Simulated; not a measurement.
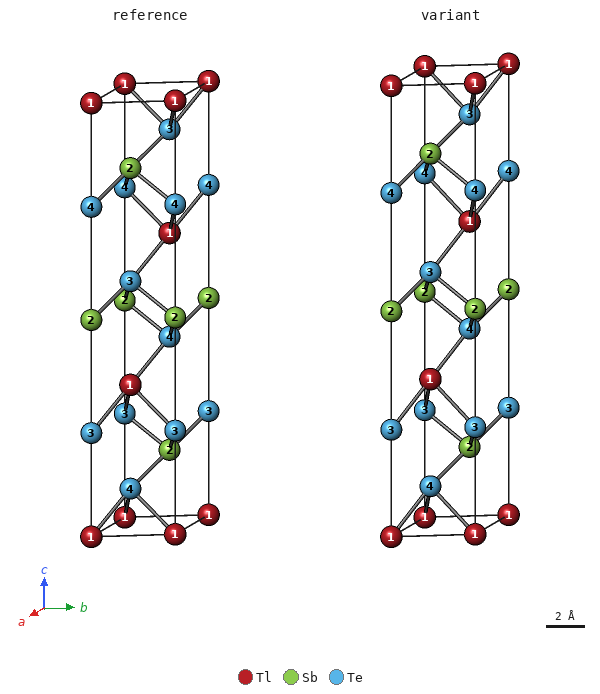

Left: a crystal of TlSbTe₂ (a generated structure, set up in R-3m) at its r2SCAN-relaxed geometry. Right: the same structure after one change, at the same scale. Style: ball-and-stick. Shown: the conventional cell (3 times the calculation's cell), slightly off an axis. Lengths and directions refer to the drawn axes.

Level of theory: DFT, PBE, plane waves, PAW. (plane-wave cutoff 420 eV; k-point mesh 6 × 6 × 6; occupations fermi dirac; smearing width 0.02 eV; no spin polarisation)

What distinguishes the right structure from the left one?

Answer. The cell is strained by +4.0 % along c and none across it (volume +4.0 %). The atoms were relaxed with r2SCAN under that strain, and this is a single point on that geometry.

How do the computed properties respond?

Answer. The energy rises by 3.2 meV per atom. The pressure goes from 0.6 to −0.4 GPa. The principal stresses (compression positive) are −1.0 GPa along c and −0.1 GPa across it. The largest forces, 0.035 eV/Å, act on Te3 and Te4. Some distances before and after: Te–Tl 3.412 → 3.499 Å, Sb–Te 3.101 → 3.115 Å. The space group stays R-3m (No. 166).

Cost: of two timed runs behind this (PBE single point; inputs of 4 atoms), the shorter needed 17 s of wall time and the longer 18 s, on 2 threads (processor not recorded). The program was a development build.
